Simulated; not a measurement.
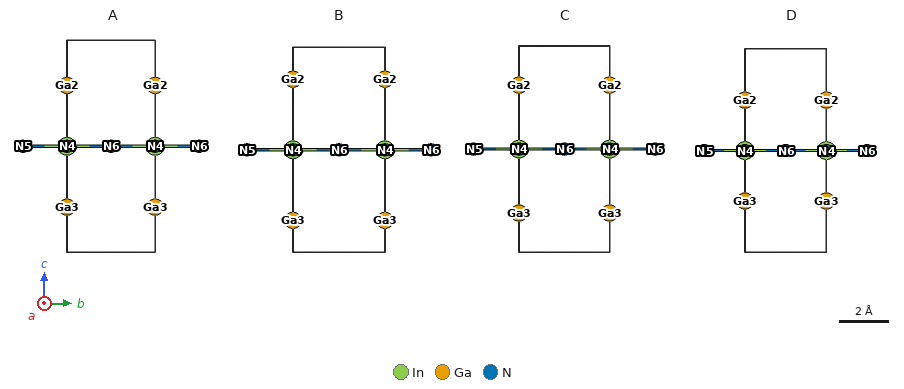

4 geometries from one relaxation of a crystal of InGa₂N₃ (a generated structure, set up in P6/mmm) (coarse preliminary run), in shuffled order. Style: ball-and-stick. Shown: the cell of the calculation, along the a axis.

Method: DFT PBE, scalar-relativistic, plane waves, PAW. Set-up: plane-wave cutoff 420 eV; k-point mesh 6 × 6 × 2; occupations gaussian; smearing width 0.1 eV; no spin polarisation; cell and atoms relaxed; force threshold 0.04 eV/Å; at most 70 steps.

Q: Put them in the order of the run, from the start to the converged end.

A: D, A, C, B. They are steps 0, 2, 3, 10, at +1523 meV per atom, +240 meV per atom, +94.8 meV per atom relative to the last. Over 7 accepted moves (10 points after the start) the energy falls by 1523 meV per atom. Largest force component: 10 eV/Å at the start, 0.00099 eV/Å at the end. Pressure: 55.34 GPa at the start and 0.09 GPa at the end. The line search rejected the trial step at point 5 of the run, counted from 0. At 2 points the geometry stayed and the basis and grid were re-selected for the new cell (energy shift of 22.3 meV per atom at most each time). The largest moves relative to the cell, 0.81 Å, are those of Ga atoms. N and In stay in place. The drawn cell changes as follows: a = b 3.865 → 4.369 Å (+13.0 %), c 8.362 → 8.426 Å (+0.8 %); the volume changes by +28.7 %. Near-neighbour distances that change, for instance: Ga–In 2.075 → 2.902 Å, In–N 1.933 → 2.185 Å. The space group stays P6/mmm (No. 191).

Limits of the set-up: the k-point mesh may be coarse for a cell with partly filled bands; without a dispersion correction the spacing of layers or molecules that only dispersion holds together is unreliable.

Cost: a run of the PBE cell relaxation behind this (6 atoms in its input) took 57 s on one thread of AMD EPYC 7R43 (Zen 3), with a peak memory of 0.47 GiB. The command was `dft run input.yaml --threads 1 --pin off --max-ram 2560MiB --backend cpu --events-out ev --progress --plain --runs-dir out`. The host was shared with other jobs. The program was a development build.
